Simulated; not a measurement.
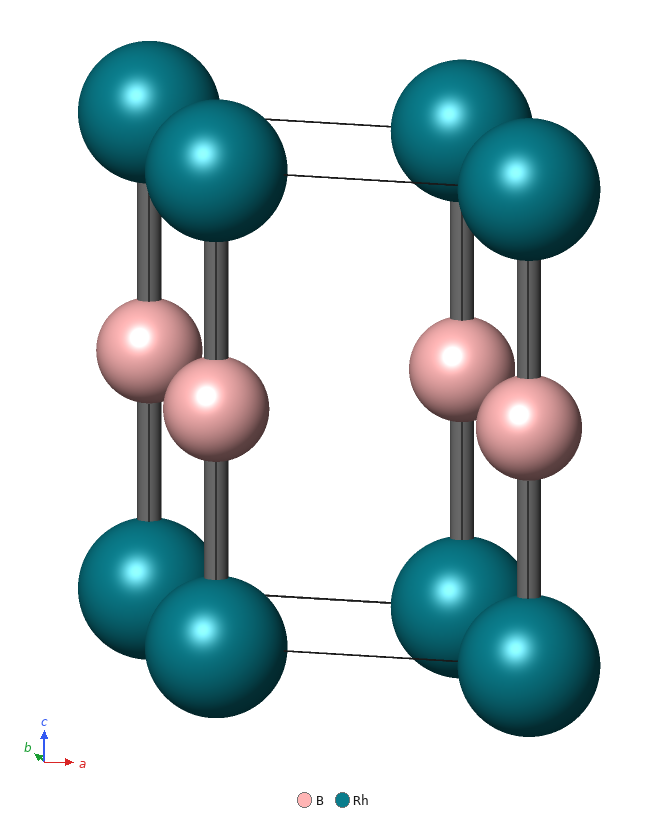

Ball-and-stick drawing of the structure, looking slightly off an axis. One conventional unit cell is framed, with atoms on its boundary repeated. Cell: a = 2.72 Å, b = 2.72 Å, c = 4.00 Å, α = 90.00°, β = 90.00°, γ = 120.00°.

The structure comes from a random cell made by a generator, so it need not be a real form of the compound. Earlier steps of the study, as a rule a relaxation of our own, may have changed the cell and positions, so they can lie some per cent off the listed ones. The program was used for an electronic-structure calculation on it.

### State composition, symmetry and coordination.

The formula is BRh. Space group: P6/mmm (No. 191). Lattice: primitive hexagonal. There are 2 atoms in the cell: 1 B, 1 Rh. B is coordinated by two Rh in a linear arrangement at about 2.0 Å. Rh sits among two B in a linear arrangement at about 2.0 Å. Not all metal-metal contacts are counted. The bonds build BRh chains along [001].

The numbers come from DFT PBE, scalar-relativistic, plane waves, PAW, using plane-wave cutoff 420 eV, Brillouin-zone sampling on a 24×24×14 mesh, Gaussian smearing of 0.1 eV, no spin polarisation.

### How large a gap does the method give, if there is one?

A metal: bands cross the Fermi level.

### How are the electrons shared out in a Bader analysis?

B +0.23 e; Rh -0.23 e.

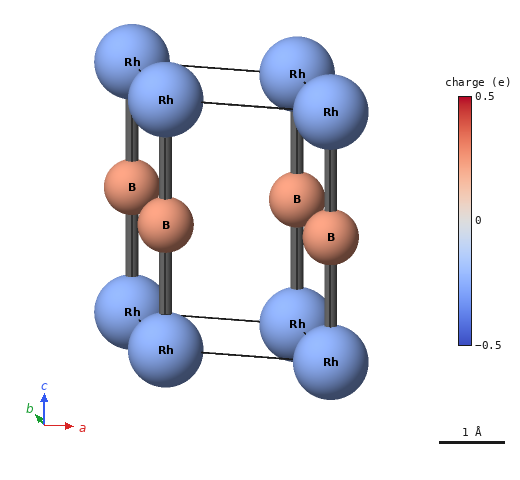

The atoms coloured by those charges. The run's cell of 2 atoms is drawn.

### Does this geometry sit at a stationary point of the energy?

Yes. All forces vanish to within 0.01 eV/Å. The pressure is 0.0 GPa, close to zero.

Run time: the PBE single point behind this (2 atoms in its input) needed 56 s of wall time on one thread of Arm Neoverse N1, with a peak memory of 0.46 GiB. Command: `dft run input.yaml --threads 1 --pin off --max-ram 2560MiB --backend cpu --events-out ev --progress --plain --runs-dir out`. The host was shared, so the time is rough. The program was a development build.
